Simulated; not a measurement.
## Electronic structure of TiCl2 in real space

```
Ti Cl
1.0
     5.81711    0.00000    0.00000
     0.00000    5.81711    0.00000
     0.00000    0.00000    5.81711
Ti Cl
4 8
Direct
  0.00000 0.00000 0.00000
  0.50000 0.50000 0.00000
  0.50000 0.00000 0.50000
  0.00000 0.50000 0.50000
  0.25000 0.25000 0.25000
  0.75000 0.75000 0.25000
  0.75000 0.25000 0.75000
  0.25000 0.75000 0.75000
  0.75000 0.25000 0.25000
  0.25000 0.75000 0.25000
  0.25000 0.25000 0.75000
  0.75000 0.75000 0.75000
```

Space group Fm-3m; started from the fluorite prototype, which need not be the ambient phase; computed pressure about 10 GPa in this cell; computed without spin polarisation.

These are results of an electronic-structure code, DFT PBEsol, scalar-relativistic, plane waves, PAW, not measurements.

Core electrons are frozen (PAW), and the valence fields are smoothed inside the atomic spheres.

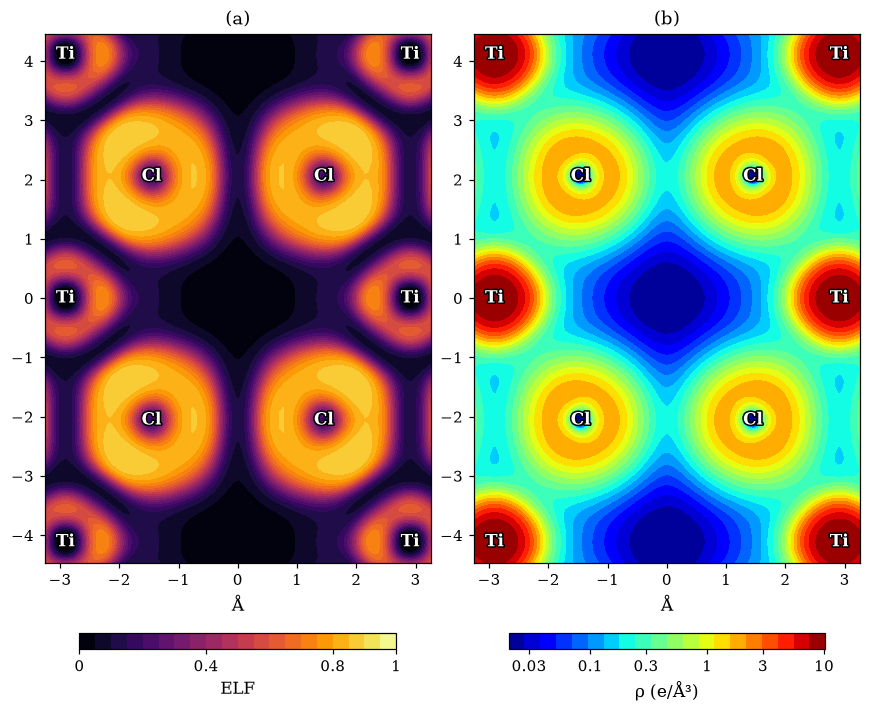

Figure 1. (a) ELF; (b) valence electron density on the (011) plane of the conventional cell.

What does the map show?

- The section cuts through Ti and Cl sites.
- Ti–Cl (2.52 Å): the density is about 0.34 e/Å³ at the midpoint; the ELF peaks at about 0.90 in the valence shell of Cl, 0.8 Å from its nucleus, and is about 0.35 at the midpoint.
- Between the atoms the lowest density in this plane is 0.02 e/Å³.
- The features right at Ti lie inside the PAW spheres, where the map follows smoothed inner orbitals and isn't to be read closely.

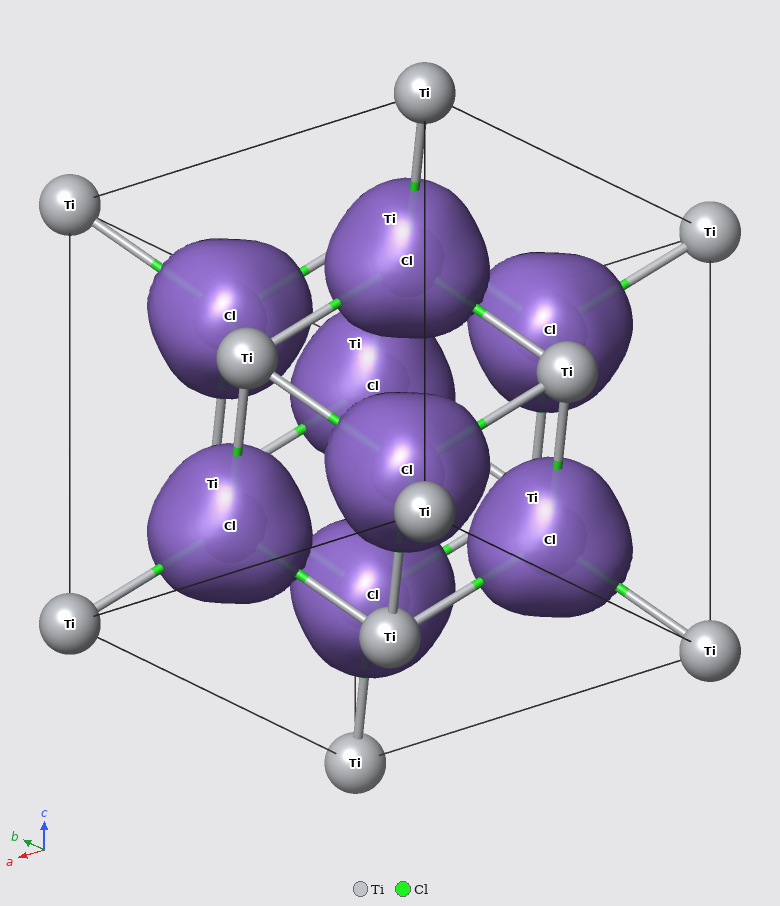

Figure 2. Isosurface of the ELF at 0.75 (purple), seen at an oblique angle. Only the valence region is drawn (cores and ρ < 0.01 e/Å³ removed). Sticks mark near contacts.

What do the ELF domains correspond to?

At this value the surface marks out eight regions wrapped around Cl (the valence shell of each), counted in one cell of 12 atoms. Any copies at cell faces, edges or corners count once.

Does the calculation make it a metal, or give it a gap?

It has no gap at the Fermi level in this calculation; for some compounds with open d or f shells that is a failure of the functional, or of the magnetic order tried, and not a property.

The PBEsol single point behind this (3 atoms in its input) needed 4 s on one thread of Intel Xeon Platinum 8259CL (Skylake/Cascade Lake), with a peak memory of 0.39 GiB. The command was `dft run input.yaml --threads 1 --pin off --max-ram 2560MiB --backend cpu --events-out ev --progress --plain --runs-dir out`. The host was shared with other jobs. The program was a development build.
